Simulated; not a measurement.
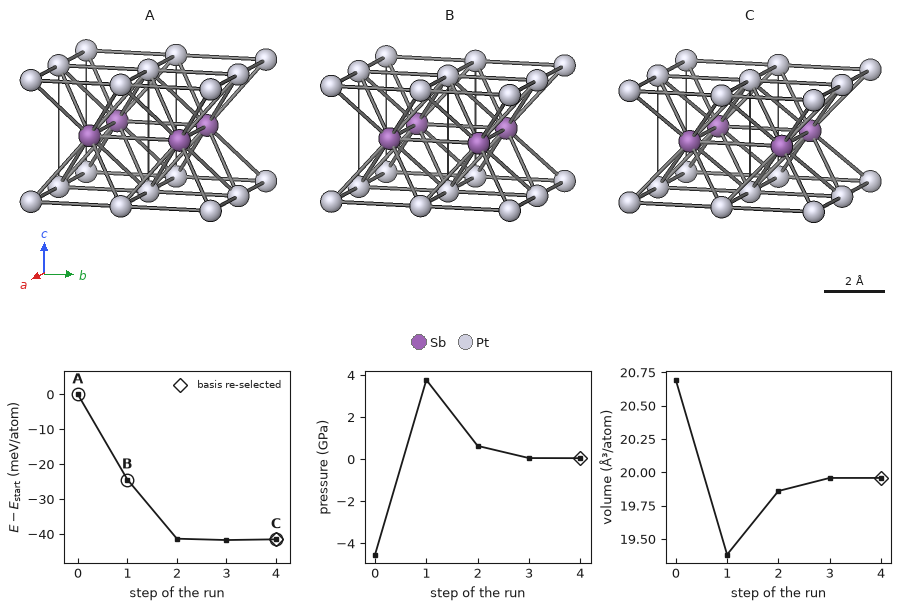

Frames of a relaxation of a crystal of SbPt (built on the CuAu (L1_0)_123 type) (coarse preliminary run), marked on the history of the run. Style: ball-and-stick. Shown: the cell of the calculation, repeated 2 × 2 × 1 with one cell outlined, slightly off an axis.

Case: CuAu (L1_0) type (P4/mmm, No. 123).

These are results of DFT PBE, scalar-relativistic, plane waves, PAW, not measurements.

Input
```yaml
crystal:
  lattice:
    - [3.1607550971, 0.0, 0.0]
    - [0.0, 3.1607550971, 0.0]
    - [0.0, 0.0, 4.1428468594]
  atoms:
    - { symbol: Sb, position: [0.5, 0.5, 0.5] }
    - { symbol: Pt, position: [0.0, 0.0, 0.0] }
basis:
  ecutwfc: 420
kpoints:
  mp_grid: { grid: [6, 6, 4] }
hamiltonian:
  xc: pbe
scf:
  occupations: { method: gaussian, width: 0.1 }
  lower_state_search: "off"
output:
  forces: true
  stress: true
  eigenvalues: true
relax:
  adjacent_minimum: "off"
  f_tol: 0.04
  max_steps: 70
  cell: { stress_tol: 0.4 }
```

Run as
```bash
dft run input.yaml --threads 1 --pin off --max-ram 2560MiB --backend cpu --events-out ev --progress --plain --runs-dir out
```

### Describe the path.

Over 3 accepted moves (4 points after the start) the energy falls by 41.5 meV per atom. All forces vanish by symmetry, so only the cell relaxes. The pressure goes from −4.53 to 0.06 GPa. The SCF was repeated once at an unchanged geometry on a basis and grid sized afresh for the cell, which shifted the energy by 0.2 meV per atom at most. No atom moves by more than 0.005 Å relative to the cell. The volume changes by −3.6 %, with a = b 3.161 → 3.239 Å (+2.5 %), c 4.143 → 3.805 Å (−8.2 %). Near-neighbour distances that change, for instance: Pt2–Pt2 3.161 → 3.239 Å, Sb1–Sb1 3.161 → 3.239 Å, Sb1–Pt2 3.047 → 2.977 Å. The space group stays P4/mmm (No. 123). Energy changes below include the shifts from bases selected anew. From step 0 to 1: volume −6.3 %, energy −24.4 meV per atom. From step 1 to 4: volume +3.0 %, energy −17.1 meV per atom.

```tsv
step	E − E(0), meV/atom	pressure, GPa	volume, Å³/atom	note
0	0.00	-4.53	20.694	
1	-24.35	3.78	19.384	
2	-41.29	0.64	19.861	
3	-41.67	0.06	19.959	
4	-41.47	0.06	19.959	same geometry, new basis
```

Limits of the set-up: the k-point mesh may be coarse for a cell with partly filled bands.

Timing: the PBE cell relaxation behind this (2 atoms in its input) needed 11 s of wall time on one thread of AMD EPYC 7R43 (Zen 3), with a peak memory of 0.38 GiB. The host was shared, so the time is rough. The program was a development build.
